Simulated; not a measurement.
## Ru: a changed input and its effect

System: Ru (1 atom in the cell).
Method of run A: DFT, r2SCAN, plane waves (500 eV) with PAW, scalar-relativistic, spin-polarised.

Text and figures count atoms from 1; the logs count them from 0 in places.

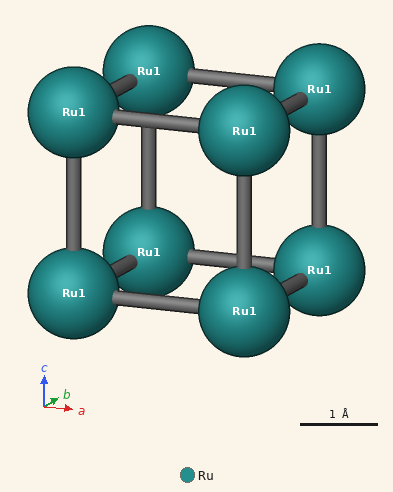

Figure 1. The structure (ball-and-stick view of the cell of the calculation, seen slightly off an axis; atoms are numbered from 1 in the order of the input).

The input, run A:
```yaml
crystal:
  lattice:
    - [2.4221480875, 0.0, 0.0]
    - [0.0, 2.4221480875, 0.0]
    - [0.0, 0.0, 2.4221480875]
  atoms:
    - { symbol: Ru, position: [0.0, 0.0, 0.0], spin: 1.0 }
hamiltonian:
  xc: r2scan
  pseudopotentials:
    kind: paw
    paw:
      Ru: "pseudopotentials/Ru.paw"
basis:
  ecutwfc: 500
  fft_grid_basis: typed
kpoints:
  mp_grid: { grid: [21, 21, 21], shift: [0, 0, 0] }
magnetization:
  spin_polarized: true
scf:
  occupations: { method: fermi_dirac, width: 0.05 }
output:
  stress: true
  write_density: true
  write_potential: true
  elf: true
  volumetric_format: npy
```

Hardware: 2 threads of an Arm (aarch64) CPU, shared host.

Output, shortened to warnings, some set-up lines, iterations and results (run A):
```
WARN: the starting moments were not kept: the SCF closed with an absolute magnetisation of 1.1e-6 μB, where they sum to 1 μB in size (1 site). That is at most 0.1 of that sum. Measured as dr2_m measures the in/out step, that magnetisation stands 7.3e-13 eV from none, at or under the dr2_threshold of 1.0e-7 eV: it is no larger than a step whose dr2_m would equal this threshold. The system may hold …
Basis set: ecut = 500 eV, 365 PW (Γ), exchange–correlation on 72×72×72 points (64 copies of the dense FFT grid, shifted against one another)
Symmetry: 48 space group operations
k-points: 286 of 9261
Initial density: superposition of atomic densities (chi_scale 0.1, normalization cell)
[...]
SCF iter   1: F=—  HF=-5889.917079 eV  |F-HF|=—  |Δ(HF+E_count)|=         —  Δρ=5.15e-2 (↑5.15e-2 ↓4.23e-2)  dr2=1.08e0  dr2_τ=8.88e-3  dr2_m=3.25e-2  M=0.663 μB ∫|m|=0.668 …
SCF iter   2: F=—  HF=-5889.434423 eV  |F-HF|=—  |Δ(HF+E_count)|=   4.83e-1  Δρ=2.78e-2 (↑2.78e-2 ↓2.65e-2)  dr2=3.88e-1  dr2_τ=4.36e-3  dr2_m=2.49e-3  M=0.599 μB ∫|m|=0.621 …
SCF iter   3: F=—  HF=-5889.359736 eV  |F-HF|=—  |Δ(HF+E_count)|=   7.47e-2  Δρ=8.10e-3 (↑8.10e-3 ↓6.47e-3)  dr2=1.25e-2  dr2_τ=3.40e-4  dr2_m=1.85e-3  M=0.495 μB ∫|m|=0.537 …
SCF iter   4: F=—  HF=-5889.446765 eV  |F-HF|=—  |Δ(HF+E_count)|=         —  Δρ=1.80e-2 (↑1.79e-2 ↓1.80e-2)  dr2=2.17e-3  dr2_τ=4.57e-3  dr2_m=4.04e-2  M=0.226 μB ∫|m|=0.255 …
SCF iter   5: F=—  HF=-5889.459424 eV  |F-HF|=—  |Δ(HF+E_count)|=   1.27e-2  Δρ=1.34e-2 (↑1.33e-2 ↓1.34e-2)  dr2=1.02e-3  dr2_τ=7.31e-4  dr2_m=2.24e-2  M=0.151 μB ∫|m|=0.172 …
[... 9 lines ...]
SCF iter  15: F=—  HF=-5889.454531 eV  |F-HF|=—  |Δ(HF+E_count)|=   2.51e-8  Δρ=3.49e-6 (↑2.61e-6 ↓3.49e-6)  dr2=2.81e-10  dr2_τ=1.21e-10  dr2_m=1.01e-9  M=0.000 μB …
SCF iter  16: F=—  HF=-5889.454531 eV  |F-HF|=—  |Δ(HF+E_count)|=   1.52e-8  Δρ=4.05e-6 (↑3.92e-6 ↓4.05e-6)  dr2=2.78e-11  dr2_τ=2.43e-10  dr2_m=2.05e-9  M=0.000 μB …
SCF iter  17: F=—  HF=-5889.454531 eV  |F-HF|=—  |Δ(HF+E_count)|=   2.77e-8  Δρ=7.69e-7 (↑6.98e-7 ↓7.69e-7)  dr2=1.93e-12  dr2_τ=8.07e-12  dr2_m=6.97e-11  M=0.000 μB …
SCF iter  18: F=-5889.454531 eV  HF=-5889.454531 eV  |F-HF|=5.46e-12  |Δ(HF+E_count)|=   1.09e-9  Δρ=7.79e-8 (↑4.18e-8 ↓7.79e-8)  dr2=4.38e-13  dr2_τ=2.76e-14  dr2_m=1.40e-13 …
SCF 1 converged in 18 iterations: F = -5889.454531 eV  dr2 = 4.38e-13
WARN: the starting moments were not kept: the SCF closed with an absolute magnetisation of 1.1e-6 μB, where they sum to 1 μB in size (1 site). That is at most 0.1 of that sum. Measured as dr2_m measures the in/out step, that magnetisation stands 7.3e-13 eV from none, at or under the dr2_threshold …
this state was not tested for a lower state beside it, because the mixer in use, unlike msr1, does not test its closes by its own steps (another_mixer; see scf.mixing.algorithm and scf.lower_state_search)
SCF converged after 18 iterations
Magnetization: -0.0000 μB (8.0000 up, 8.0000 down)
Absolute magnetization: 0.0000 μB (∫|ρ↑−ρ↓|, with the PAW one-centre terms)
Spin contamination: 0.0000 ħ² per cell (⟨S²⟩ above its minimum at these occupations)
Per-site moments (μB) at R_I (Å): [(-9.809394269346518e-7, 0.99913608609375)]
Free energy (F): -5889.454531 eV
Harris-Foulkes:  -5889.454531 eV  (|F-HF|=5.46e-12)
Internal energy: -5889.443622 eV  (E = F + TS)
E sigma→0 (E₀):  -5889.449077 eV
Entropy (-TS):   -0.010909 eV (-10.909 meV/atom)
Fermi energy:    22.475638 eV
--- Per-component energies (eV) ---
  E_band       = -85.327803
  E_kinetic    = 519.744966
  E_local      = -1390.091812  (includes V_loc(G=0)·N_el)
  E_nonlocal   = 346.412525
  E_hartree    = 459.180621
[...]
```

For run B the input was changed thus:
```diff
-    - [2.4221480875, 0.0, 0.0]
-    - [0.0, 2.4221480875, 0.0]
-    - [0.0, 0.0, 2.4221480875]
+    - [2.5862912095, 0.0, 0.0]
+    - [0.0, 2.5862912095, 0.0]
+    - [0.0, 0.0, 2.5862912095]
```

How does run B compare with run A?

With the same functional and potentials, run B lies 44.3 meV per atom higher. The pressure goes from 24.52 to −20.66 GPa. The volume per atom goes from 14.21 to 17.30 Å³. The plane waves at Γ go from 365 to 461.

Output, shortened to warnings, some set-up lines, iterations and results (run B):
```
WARN: the starting moments were not kept: the SCF closed with an absolute magnetisation of 2.9e-5 μB, where they sum to 1 μB in size (1 site). That is at most 0.1 of that sum. Measured as dr2_m measures the in/out step, that magnetisation stands 4.7e-10 eV from none, at or under the dr2_threshold of 1.0e-7 eV: it is no larger than a step whose dr2_m would equal this threshold. The system may hold …
Basis set: ecut = 500 eV, 461 PW (Γ), exchange–correlation on 80×80×80 points (64 copies of the dense FFT grid, shifted against one another)
Symmetry: 48 space group operations
k-points: 286 of 9261
Initial density: superposition of atomic densities (chi_scale 0.1, normalization cell)
[...]
SCF iter   1: F=—  HF=-5889.888939 eV  |F-HF|=—  |Δ(HF+E_count)|=         —  Δρ=4.12e-2 (↑4.12e-2 ↓4.05e-2)  dr2=1.13e0  dr2_τ=1.14e-2  dr2_m=1.90e-2  M=0.789 μB ∫|m|=0.795 …
SCF iter   2: F=—  HF=-5889.506934 eV  |F-HF|=—  |Δ(HF+E_count)|=   3.82e-1  Δρ=2.64e-2 (↑2.22e-2 ↓2.64e-2)  dr2=4.27e-1  dr2_τ=3.68e-3  dr2_m=2.05e-3  M=0.764 μB ∫|m|=0.790 …
SCF iter   3: F=—  HF=-5889.384981 eV  |F-HF|=—  |Δ(HF+E_count)|=   1.22e-1  Δρ=7.25e-3 (↑7.25e-3 ↓6.93e-3)  dr2=1.67e-2  dr2_τ=2.86e-4  dr2_m=1.86e-3  M=0.752 μB ∫|m|=0.795 …
SCF iter   4: F=—  HF=-5889.398369 eV  |F-HF|=—  |Δ(HF+E_count)|=         —  Δρ=4.31e-3 (↑4.31e-3 ↓3.87e-3)  dr2=3.52e-3  dr2_τ=1.64e-4  dr2_m=3.63e-4  M=0.749 μB ∫|m|=0.784 …
SCF iter   5: F=—  HF=-5889.400524 eV  |F-HF|=—  |Δ(HF+E_count)|=   2.16e-3  Δρ=3.44e-3 (↑3.44e-3 ↓3.18e-3)  dr2=1.66e-3  dr2_τ=1.31e-4  dr2_m=6.68e-4  M=0.719 μB ∫|m|=0.751 …
[... 73 lines ...]
SCF 2 converged in 31 iterations: F = -5889.410252 eV  dr2 = 6.22e-12
SCF iter   1: F=—  HF=-5889.410252 eV  |F-HF|=—  |Δ(HF+E_count)|=         —  Δρ=1.24e-7 (↑1.24e-7 ↓1.02e-7)  dr2=1.59e-13  dr2_τ=2.32e-13  dr2_m=2.01e-12  M=0.000 μB …
SCF iter   2: F=—  HF=-5889.387205 eV  |F-HF|=—  |Δ(HF+E_count)|=   2.30e-2  Δρ=1.12e-2 (↑1.12e-2 ↓4.82e-3)  dr2=1.27e-2  dr2_τ=1.25e-3  dr2_m=9.15e-3  M=1.300 μB ∫|m|=1.347 …
SCF iter   3: F=—  HF=-5889.401103 eV  |F-HF|=—  |Δ(HF+E_count)|=   1.39e-2  Δρ=1.48e-3 (↑7.60e-4 ↓1.48e-3)  dr2=2.78e-4  dr2_τ=2.50e-5  dr2_m=1.26e-4  M=0.791 μB ∫|m|=0.825 …
SCF iter   4: F=—  HF=-5889.410236 eV  |F-HF|=—  |Δ(HF+E_count)|=   9.13e-3  Δρ=1.53e-4 (↑8.32e-5 ↓1.53e-4)  dr2=5.66e-6  dr2_τ=1.90e-7  dr2_m=1.05e-6  M=-0.032 μB ∫|m|=0.033 …
an SCF towards Hund's moment on open shells that bore less, with the run's symmetry operations kept, reached no lower state that the run goes on to. This is no proof of a minimum
at 8 of the mixer's solves, the last at iteration 31, it left a direction of its history that read negative out of its fit and stepped the other way along it
the search or the solves at the SCF's close seem to have found levels that the self-consistency loop had missed (the run counts 2). By its estimate they hold under 1e-12 electrons; where the run keeps them, the occupations were computed again with them
WARN: the starting moments were not kept: the SCF closed with an absolute magnetisation of 2.9e-5 μB, where they sum to 1 μB in size (1 site). That is at most 0.1 of that sum. Measured as dr2_m measures the in/out step, that magnetisation stands 4.7e-10 eV from none, at or under the dr2_threshold …
this state was not tested for a lower state beside it, because the mixer in use, unlike msr1, does not test its closes by its own steps (another_mixer; see scf.mixing.algorithm and scf.lower_state_search)
SCF converged after 46 iterations
Magnetization: 0.0000 μB (8.0000 up, 8.0000 down)
Absolute magnetization: 0.0000 μB (∫|ρ↑−ρ↓|, with the PAW one-centre terms)
[...]
```

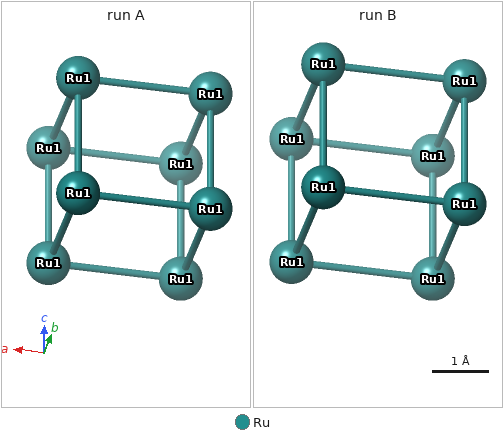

Figure 2. The two input geometries at one scale (ball-and-stick view of the cell of the calculation, seen at an oblique angle). No atom moves by more than 0.005 Å relative to the cell. Cell: a = b = c 2.422 → 2.586 Å (+6.8 %). Volume +21.7 %. Among the contacts that change: Ru1–Ru1 2.422 → 2.586 Å.

The two runs side by side:

| quantity | run A | run B |
| --- | --- | --- |
| outcome | converged | converged |
| free energy per atom (eV) | −5889.4545 | −5889.4103 |
| energy per atom, smearing taken to zero (eV) | −5889.4491 | −5889.4033 |
| net moment of the cell (μB) | 0.00 | 0.00 |
| absolute moment of the cell (μB) | 0.00 | 0.00 |
| pressure (GPa) | 24.52 | −20.66 |
| volume per atom (Å³) | 14.21 | 17.30 |
| SCF iterations | 18 | – |
| irreducible k-points | 286 | 286 |
| plane waves at Γ | 365 | 461 |
| wall time (shared host) | 17 s | 92 s |

For both runs: Warnings: starting moments were lost or changed; no lower state was ruled out. For run A: The cell is under a pressure of 25 GPa at this level, so it is not at its volume of zero pressure. For run B: The cell is under a tension of 21 GPa at this level, so it is not at its volume of zero pressure.
